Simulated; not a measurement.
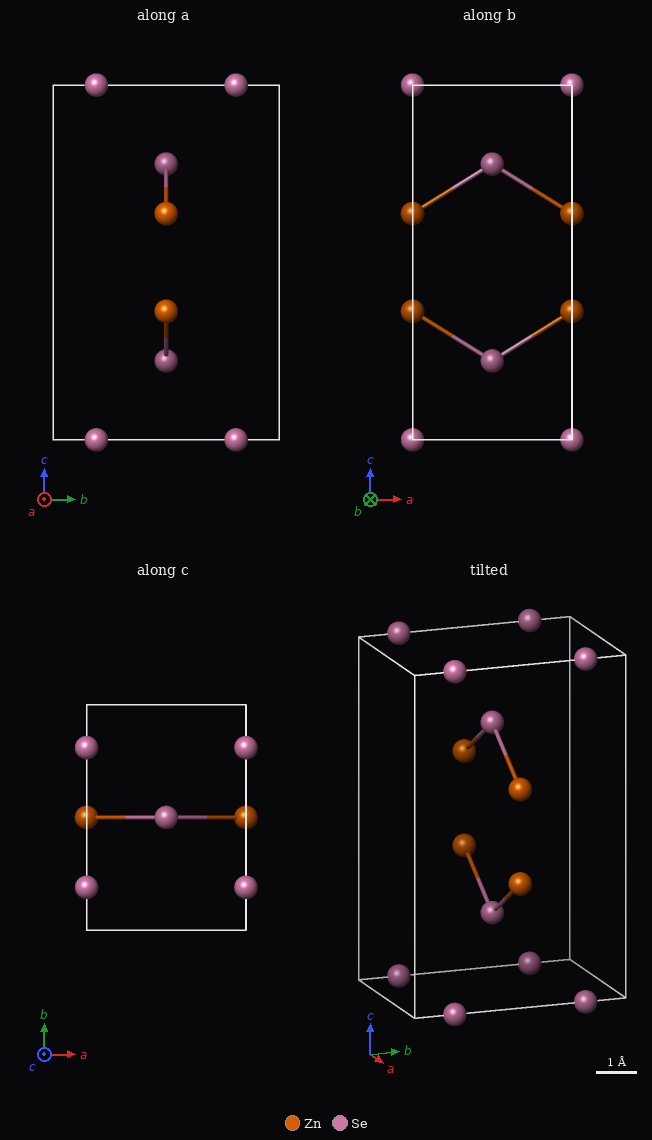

Ball-and-stick drawing of the structure, looking along the a axis, along the b axis, along the c axis and slightly off an axis. The outline marks the conventional unit cell.

Lattice parameters: a = 4.047 Å, b = 5.730 Å, c = 9.009 Å, α = 90.00°, β = 90.00°, γ = 90.00°. Put a along x and b in the xy plane.

Question: Set out the cell and atoms as a POSCAR file, with free fractional coordinates to two decimals.

Answer:
```
Zn Se
1.0
     4.047    0.000    0.000
     0.000    5.730    0.000
     0.000    0.000    9.009
Zn Se
2 4
Direct
  0.00 0.50 0.36
  0.00 0.50 0.64
  0.50 0.50 0.78
  0.50 0.50 0.22
  0.00 0.81 0.00
  0.00 0.19 0.00
```

It goes back to a random cell made by a generator, so it need not be a real form of the compound. The picture shows the end point of a geometry optimisation with DFT PBE, scalar-relativistic, plane waves, PAW.

Cost: the PBE cell relaxation behind this (6 atoms in its input) took 3.1 min on one thread of Intel Xeon 6975P-C (Granite Rapids), with a peak memory of 0.94 GiB. The host was shared with other jobs. The program was a development build.
